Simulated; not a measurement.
Band-structure calculation of PtSe2 (part 2 of 2)

The same run, continued: PtSe2 (3 atoms in the cell); DFT, HSE06, plane waves, PAW, no spin polarisation; cutoff 420 eV, 6×6×4 k-mesh, fixed occupations. The structure was built on a prototype by a generator. The geometry comes from this level: r2scan-rvv10 (a point of a series of strains). It belongs to a series of runs on one base structure; here: hydrostatic strain +5.2%.

**Output, continued**
```
--- Per-component energies (eV) ---
  E_band       = -1254.728649
  E_kinetic    = 866.799001
  E_local      = -7954.877199  (includes V_loc(G=0)·N_el)
  E_nonlocal   = -990.079133
  E_hartree    = 3656.330706
  E_xc         = -373.791988
  E_vxc        = -394.123390  (∫ρ·V_xc dr)
  E_exx        = -199.676724  (= α·E_x^exact, valence–valence)
  E_paw        = -13173.098125  (= ΣΔE_a)
  E_vpaw       = 304.245049  (= ΣTr[D̂ρ^β])
  E_aug_tail   = -0.001023  (compensation charges beyond the density's cutoff)
  E_ewald      = -5294.774304
  E_core_change = -4.169753  (= ΣΔE_core)
  E_smearing   = -0.000000  (= −TS)
  E_closure    = 0.000000  (closes the sum)
  Σ components = -23467.338542   (vs F -23467.338542, Δ=0.00e0)
--- Forces (eV/Å), atoms counted from 1 ---
  atom   1  Pt     0.00000000    -0.00000000     0.00000000
  atom   2  Se     0.00000000     0.00000000    -0.29181888
  atom   3  Se     0.00000000     0.00000000     0.29181888
  max |Σ_I F_I| component: 1.16e-18 eV/Å
--- Stress (GPa, compression-positive) ---
      -10.659333      -0.000000       0.000000
        0.000000     -10.659333       0.000000
        0.000000       0.000000      -1.652935
  P = ⅓ Tr σ = -7.6572 GPa (-76.572 kbar)
--- Band table (eV; the first three rows and the last of 24) ---
  k-point 0: bands = ["-94.2418", "-47.1861", "-47.1861", "-46.9800", "-42.8211", "-42.8211", "-42.8193", "-42.8193", "-42.7764", "-42.7764", "-42.7727", "-42.7727", "-42.7578", "-42.7578", "-6.7404", "-4.3079", "2.7664", "2.8010", "2.8010", "5.0295", "5.0295", "6.7916", "8.2342", "8.2342", "9.3468", "11.5857", "11.5857", "13.6250", "14.2454"]
  k-point 1: bands = ["-94.2418", "-47.1861", "-47.1861", "-46.9800", "-42.8211", "-42.8211", "-42.8193", "-42.8193", "-42.7763", "-42.7763", "-42.7728", "-42.7728", "-42.7578", "-42.7577", "-6.6458", "-4.5110", "2.8110", "2.8110", "3.1688", "5.0227", "5.0227", "6.8583", "8.1617", "8.1617", "8.4632", "11.7472", "11.7472", "14.3669", "14.6506"]
  k-point 2: bands = ["-94.2418", "-47.1861", "-47.1861", "-46.9800", "-42.8211", "-42.8211", "-42.8193", "-42.8193", "-42.7762", "-42.7762", "-42.7729", "-42.7729", "-42.7578", "-42.7577", "-6.5347", "-4.7240", "2.8212", "2.8212", "3.6351", "5.0161", "5.0161", "7.1866", "7.3786", "8.0926", "8.0926", "11.9135", "11.9135", "14.8380", "15.4177"]
  k-point 23: bands = ["-94.2419", "-47.1859", "-47.1859", "-46.9780", "-42.8211", "-42.8205", "-42.8205", "-42.8195", "-42.7765", "-42.7743", "-42.7743", "-42.7734", "-42.7576", "-42.7576", "-4.9945", "-4.9945", "2.8999", "3.1693", "3.1693", "4.8220", "4.8220", "5.2579", "6.1426", "6.7416", "6.7416", "11.4617", "11.4617", "16.1631", "17.4120"]
```

**File bands.tsv**
```
# k_distance	band_0	band_1	band_2	band_3	band_4	band_5	band_6	band_7	band_8	band_9	band_10	band_11	band_12	band_13	band_14	band_15	band_16	band_17	band_18	band_19	band_20	band_21	band_22	band_23	band_24	band_25	band_26	band_27	band_28
# fermi_ev = 9.346838
# lock_threshold_ev = 1e-6
# [0, 0, 0] at k_distance = 0.000000
# [0.5, 0, 0] at k_distance = 0.924369
# [0.3333333333, 0.3333333333, 0] at k_distance = 1.458054
# [0, 0, 0.5] at k_distance = 2.666031
# [0.5, 0, 0.5] at k_distance = 3.590400
# [0.3333333333, 0.3333333333, 0.5] at k_distance = 4.124085
# [0.3, 0.3, 0] at k_distance = 4.699692
# [0, 0.25, 0.3333333333] at k_distance = 5.413561
# levels_relative_to = fermi_ev
# free_energy_ev = -23467.338542
# largest_residual_norms_ev = 3.084e-5 7.155e-5 6.939e-5 7.139e-5 1.481e-4 1.767e-4 1.527e-4 1.531e-4 1.264e-4 1.139e-4 1.595e-4 1.487e-4 1.413e-4 1.683e-4 3.794e-4 3.099e-4 6.792e-4 6.917e-4 8.642e-4 1.074e-3 6.552e-4 1.005e-3 8.806e-4 1.019e-3 1.146e-3 1.174e-3 1.090e-3 6.675e-4 1.133e-3
0.000000	-103.588654	-56.532915	-56.532915	-56.326877	-52.167953	-52.167953	-52.166175	-52.166175	-52.123191	-52.123191	-52.119587	-52.119587	-52.104608	-52.104595	-16.087202	-13.654709	-6.580445	-6.545865	-6.545865	-4.317387	-4.317387	-2.555231	-1.112653	-1.112653	0.000000	2.238909	2.238909	4.278189	4.898522
0.924369	-103.588693	-56.533245	-56.532319	-56.325134	-52.168206	-52.167323	-52.166687	-52.166653	-52.122786	-52.121744	-52.120690	-52.120508	-52.104651	-52.104287	-14.472816	-14.425357	-7.217064	-5.762818	-5.119502	-4.318039	-4.051417	-3.956497	-3.394810	-3.021123	-2.651175	1.457308	2.621818	4.958264	6.542910
1.458054	-103.588693	-56.532773	-56.532773	-56.324930	-52.168026	-52.167299	-52.167299	-52.166267	-52.123613	-52.121116	-52.121116	-52.119975	-52.104443	-52.104443	-14.354050	-14.354050	-6.673699	-5.976527	-5.976527	-4.704185	-4.704185	-4.159626	-2.526085	-2.218489	-2.218489	0.927453	0.927453	5.571117	7.970978
2.666031	-103.588654	-56.532982	-56.532982	-56.326878	-52.167954	-52.167954	-52.166173	-52.166173	-52.123001	-52.123001	-52.119766	-52.119766	-52.104636	-52.104566	-15.881517	-14.070829	-6.525631	-6.525631	-5.711784	-4.330750	-4.330750	-2.160197	-1.968276	-1.254218	-1.254218	2.566706	2.566706	5.491182	6.070892
3.590400	-103.588686	-56.533237	-56.532274	-56.325123	-52.168177	-52.167346	-52.166675	-52.166664	-52.122695	-52.121500	-52.120822	-52.120742	-52.104649	-52.104255	-14.496548	-14.361603	-7.413583	-5.840207	-5.042289	-4.883212	-4.053828	-3.953365	-3.271681	-3.149980	-1.378552	1.741475	2.025174	5.058684	5.961511
4.124085	-103.588692	-56.532699	-56.532699	-56.324865	-52.167984	-52.167295	-52.167295	-52.166303	-52.123354	-52.121145	-52.121145	-52.120238	-52.104423	-52.104423	-14.341336	-14.341336	-6.446893	-6.177516	-6.177516	-4.524805	-4.524805	-4.088930	-3.204224	-2.605213	-2.605213	2.114833	2.114833	6.816229	8.065146
4.699692	-103.588693	-56.532887	-56.532664	-56.324964	-52.168031	-52.167360	-52.167195	-52.166303	-52.123549	-52.121136	-52.121127	-52.120002	-52.104492	-52.104402	-14.438723	-14.296685	-6.694025	-5.974275	-5.877457	-4.770335	-4.659702	-4.116154	-2.669360	-2.486450	-1.866053	0.890701	1.091181	5.577719	7.905185
5.413561	-103.588674	-56.533071	-56.532614	-56.326043	-52.167656	-52.167328	-52.167180	-52.166425	-52.122504	-52.122165	-52.120959	-52.119999	-52.104648	-52.104416	-15.371543	-14.076222	-6.613431	-6.137265	-5.680623	-4.948029	-4.578053	-3.528301	-1.680969	-1.652524	-0.492169	0.550565	1.894517	5.031389	6.839862
```

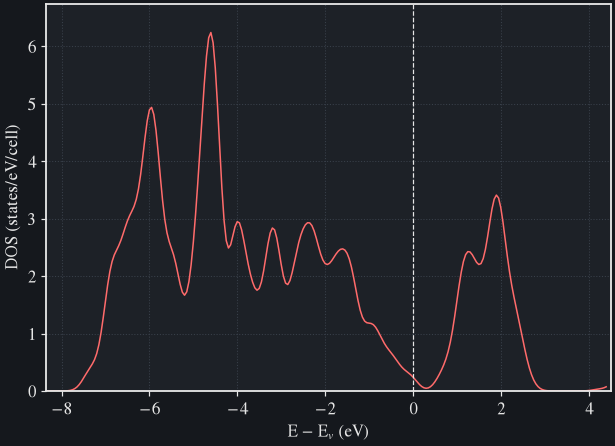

Fig. 1: Density of states (the curve is built from the levels of the k mesh with Gaussians 0.4 eV wide, which also blur the band edges), with energies from the valence-band top. There is a gap of 0.66 eV on the k-point mesh. Small ripples come from the finite k-point mesh.

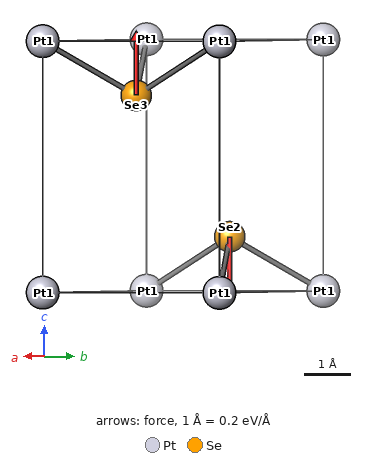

Fig. 2: Forces on the atoms as red arrows (ball-and-stick view of the cell of the calculation, seen at an oblique angle; atoms are numbered from 1 in the order of the input). The largest act on Se2, Se3 (0.29 eV/Å). The geometry is not a stationary point of this energy.

This output came from the following input.

**Input file**
```yaml
crystal:
  lattice:
    - [3.9244045078, 0.0, 0.0]
    - [-1.9622022539, 3.3986339985, 0.0]
    - [0.0, 0.0, 5.554207362]
  atoms:
    - { symbol: Pt, position: [0.0, 0.0, 0.0] }
    - { symbol: Se, position: [0.3333333333, 0.6666666667, 0.2181860956] }
    - { symbol: Se, position: [0.6666666667, 0.3333333333, 0.7818139044] }
kpoints:
  mp_grid: { grid: [6, 6, 4] }
  band_path:
    path:
      - [0.0, 0.0, 0.0]
      - [0.5, 0.0, 0.0]
      - [0.3333333333, 0.3333333333, 0.0]
      - [0.0, 0.0, 0.5]
      - [0.5, 0.0, 0.5]
      - [0.3333333333, 0.3333333333, 0.5]
      - [0.3, 0.3, 0.0]
      - [0.0, 0.25, 0.3333333333]
    npoints: 1
hamiltonian:
  xc: hse06
scf:
  occupations: { method: fixed }
  n_extra_bands: 4
output:
  forces: true
  stress: true
  eigenvalues: true
```

**Summary**

- outcome: converged
- space group (tolerance 0.01 Å): P-3m1 (164)
- electrons treated: 50
- free energy: −23467.3385 eV
- Fermi energy: 9.347 eV
- gap on the k-point mesh: 0.66 eV
- pressure: −7.66 GPa
- largest force (length of the vector): 0.292 eV/Å
- hardware: 4 threads of an Arm (aarch64) CPU, shared host
- wall time: 74 s (CPU time 4.6 min)
- peak memory: 2.1 GiB

**Notes**

The program warns: the exchange loop's threshold is looser than advised for the stress; the SCF threshold is looser than advised for the printed stress. Spin–orbit coupling is left out, which matters for Pt.
